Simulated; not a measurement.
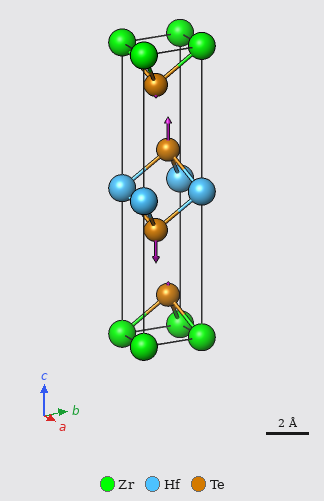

Lattice vibrations of crystalline HfZrTe$_{4}$ (a generated structure), at the zone centre. The optical levels lie at 13 (×2), 19, 94 (×2), 95 (×2), 98 (×2), 114 (×2), 132, 137, 174, 209 cm⁻¹. One mode is drawn. Displacements are drawn as purple arrows; their common scale and sign are arbitrary. A ball-and-stick model of the cell of the calculation, seen slightly off an axis.

Computed with DFT PBE, scalar-relativistic, plane waves, PAW. Set-up: plane-wave cutoff 420 eV; k-point mesh 12 × 12 × 4; occupations fermi dirac; smearing width 0.15 eV; no spin polarisation.

The frequencies depend somewhat on the k-mesh and the smearing.

**To which level does it belong?**

The level at 137 cm⁻¹. This is the A₁g mode, optical level 8 of 10, counted from below, Raman-active by symmetry. The Zr and Hf atoms stay at rest; all motion is along c; atoms of one kind move against one another, with no net shift of their sublattice.

Limits of the set-up: without a dispersion correction the spacing of layers or molecules that only dispersion holds together is unreliable.

Cost: the PBE phonon run behind this needed 38 min of wall time on 4 threads of Arm Neoverse N1, with a peak memory of 4.9 GiB. The command was `dft run input.yaml --threads 4 --pin off --max-ram 8192MiB --backend cpu --events-out ev --progress --plain --runs-dir out`. The host was shared, so the time is rough. The program was a development build.
